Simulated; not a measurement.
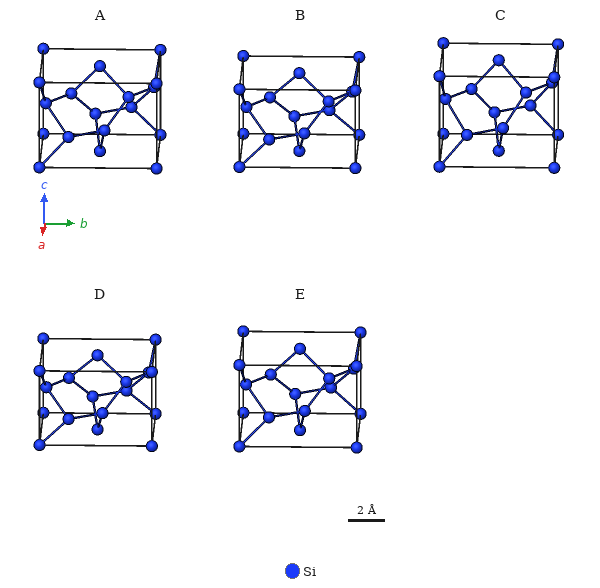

5 geometries from one relaxation of a crystal of Si (a generated structure, set up in P42_12) (coarse preliminary run), in shuffled order. A ball-and-stick model of the cell of the calculation, seen from a free direction.

Computed with an electronic-structure code, DFT PBE, scalar-relativistic, plane waves, PAW. (plane-wave cutoff 420 eV; k-point mesh 4 × 4 × 4; occupations gaussian; smearing width 0.1 eV; no spin polarisation; cell and atoms relaxed; force threshold 0.04 eV/Å; at most 70 steps)

> Put them in the order of the run, from the start to the converged end.

D, B, E, A, C. They are steps 0, 1, 2, 3, 9, at +3.962 eV per cell of the calculation, +1.433 eV per cell of the calculation, +0.568 eV per cell of the calculation, +0.261 eV per cell of the calculation relative to the last. After 6 accepted moves (9 points after the start) the energy has fallen by 3.962 eV per cell of the calculation. Largest force component: 0.82 eV/Å at the start, 0.0091 eV/Å at the end. The pressure goes from 28.02 to 0.05 GPa. The line search rejected the trial step at point 5 of the run, counted from 0. At 2 points the geometry stayed and the basis and grid were re-selected for the new cell (energy shift of 55.4 meV per cell of the calculation at most each time). The largest moves relative to the cell, 0.13 Å, are those of Si atoms. Cell: a = b 6.272 → 6.409 Å (+2.2 %), c 4.321 → 5.275 Å (+22.1 %). Volume +27.5 %. Among the contacts that change: Si–Si 2.206 → 2.405 Å, Si–Si 2.182 → 2.365 Å, Si–Si 2.325 → 2.452 Å. Bond angles that change, for instance: Si–Si–Si 97.8° → 82.3°, Si–Si–Si 102.2° → 114.2°, Si–Si–Si 94.9° → 105.1°. The space group stays P42_12 (No. 90). The run took 98 s on 1 thread of Arm Neoverse V1, with other jobs on the host, peak memory 0.4 GiB.
